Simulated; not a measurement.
```yaml
crystal:
  lattice:
    - [5.52110, 0.00016, -0.05686]
    - [0.00019, -5.53205, -0.00894]
    - [-2.74458, 0.00776, -5.00565]
  atoms:
    - { symbol: Zr, position: [0.00000, 0.80703, 0.00000] }
    - { symbol: Zr, position: [0.50000, 0.30703, 0.00000] }
    - { symbol: Ti, position: [0.50005, 0.59124, 0.50000] }
    - { symbol: Ti, position: [0.00005, 0.09124, 0.50000] }
    - { symbol: O, position: [0.69307, 0.55993, 0.88865] }
    - { symbol: O, position: [0.19307, 0.05993, 0.88865] }
    - { symbol: O, position: [0.78065, 0.81393, 0.57066] }
    - { symbol: O, position: [0.28065, 0.31393, 0.57066] }
    - { symbol: O, position: [0.21941, 0.81395, 0.42933] }
    - { symbol: O, position: [0.71941, 0.31395, 0.42933] }
    - { symbol: O, position: [0.30693, 0.55992, 0.11134] }
    - { symbol: O, position: [0.80693, 0.05992, 0.11134] }
```

Space group C2 (the run itself found P1); a cell that goes back to a database of computed crystals (as listed there, or changed since), not necessarily the ambient phase; started from the NdInCu4-216 prototype, which need not be the ambient phase; changed on purpose from its base cell (shaken); computed without spin polarisation.

Computed with an electronic-structure code, DFT, PBEsol, plane waves, PAW.

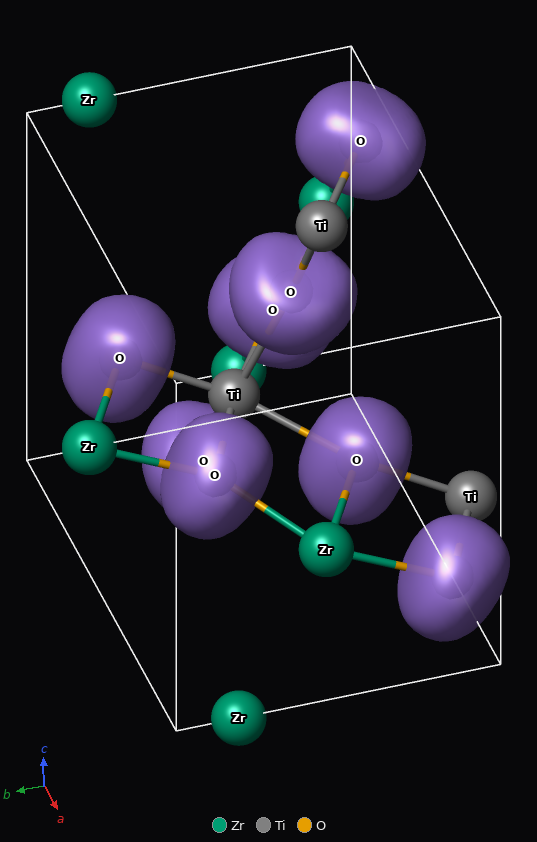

ZrTiO₄. Isosurface of the electron localisation function at 0.65 (purple), seen at an oblique angle. Core shells and regions of very low density are left out. Sticks mark near contacts.

Core electrons are frozen (PAW), and the valence fields are smoothed inside the atomic spheres.

What do the ELF domains correspond to?

At this value the surface marks out eight regions wrapped around O (the valence shell of each), counted in one cell of 12 atoms. Regions shared between cells count once. Along the contacts the grid gives the following. Ti–O (1.87 Å): the ELF peaks at about 0.80 in the valence shell of O, 0.6 Å from its nucleus, and is about 0.25 at the midpoint: no shared electron pair shows on this line. Zr–O (2.03 Å): the ELF peaks at about 0.85 in the valence shell of O, 0.6 Å from its nucleus, and drops to about 0.25 between the two atoms (no shared electron pair shows on this line).

Does the calculation make it a metal, or give it a gap?

It is gapped, with a Kohn–Sham gap of 2.6 eV at the computed k-points (the band edges may lie off the mesh, which would make the gap smaller).

Cost: the PBEsol relaxation behind this (6 atoms in its input) took 8.7 min of wall time on 2 threads of Arm Neoverse V1, with a peak memory of 0.54 GiB. Launch command: `dft run input.yaml --threads 2 --pin off --max-ram 2211MiB --backend cpu --events-out ev --progress --plain --runs-dir out`. The host was shared with other jobs. The program was a development build.
